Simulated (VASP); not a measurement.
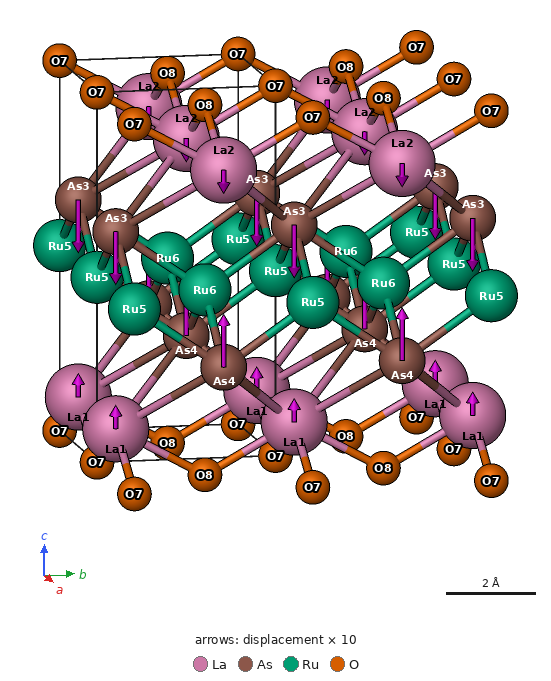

This is a relaxation of crystalline LaAsRuO (a generated structure, set up in P4/nmm). The starting structure is drawn; purple arrows show the displacements (the part carried along by the change of the cell is left out), magnified 10 times.

The picture is a ball-and-stick view of the cell of the calculation, repeated 2 × 2 × 1 with one cell outlined, seen slightly off an axis.

The run lets cell and atoms move.

Method: Kohn-Sham DFT of a periodic cell, PBE, VASP PAW PBE potentials, soft (VASP 6.6.1).

Input
```
SYSTEM = LaAsRuO
PREC     = Accurate       ! precision mode
ENCUT    = 300            ! plane-wave cutoff, eV
EDIFF    = 1E-6           ! SCF threshold, eV
ISMEAR   = 1              ! smearing method
SIGMA    = 0.1            ! smearing width, eV
LREAL    = .FALSE.        ! projectors in reciprocal space
LASPH    = .TRUE.         ! aspherical terms in the spheres
NELM     = 80             ! most SCF steps
ALGO     = Normal         ! electronic algorithm
ISIF     = 3              ! what is computed and relaxed
LWAVE    = .FALSE.        ! write WAVECAR
LCHARG   = .FALSE.        ! write CHGCAR
GGA      = PE             ! functional
IBRION   = 2              ! ionic algorithm
NSW      = 90             ! ionic steps
EDIFFG   = -0.01          ! ionic threshold
KPAR     = 2
```

Run as
```bash
cat potpaw_PBE.64/La/POTCAR potpaw_PBE.64/As/POTCAR potpaw_PBE.64/Ru_pv/POTCAR potpaw_PBE.64/O_s/POTCAR > POTCAR
mpirun -np 2 vasp_std > vasp.out
```

Q: Describe the change and its energy.

A: The largest moves relative to the cell, 0.12 Å, are those of As3 and As4. As4 goes along +c. By element the largest moves are As 0.12 Å, La 0.06 Å. O and Ru stay in place. The volume changes by +1.3 %, with a = b 4.120 → 4.137 Å (+0.4 %), c 8.491 → 8.533 Å (+0.5 %). Among the contacts that change: La1–As3 3.965 → 4.163 Å, As3–Ru5 2.498 → 2.441 Å, La1–As4 3.373 → 3.422 Å, La1–O7 2.351 → 2.388 Å. Among the angles between lasting bonds that change: As3–Ru5–As3 111.1° → 115.8°, La1–O7–La1 122.4° → 120.0°, As3–Ru5–As4 108.7° → 106.4°. The space group stays P4/nmm (No. 129). Over 8 geometry steps the energy falls by 30.1 meV per atom. Largest force component: 1.5 eV/Å at the start, 0.0099 eV/Å at the end. The pressure goes from 0.20 to 0.02 GPa.

The PBE cell relaxation behind this (8 atoms in its input) took 1.8 min on 2 MPI ranks of Intel Xeon Platinum 8559C (Emerald Rapids). The host was shared with other jobs, which can slow a run.
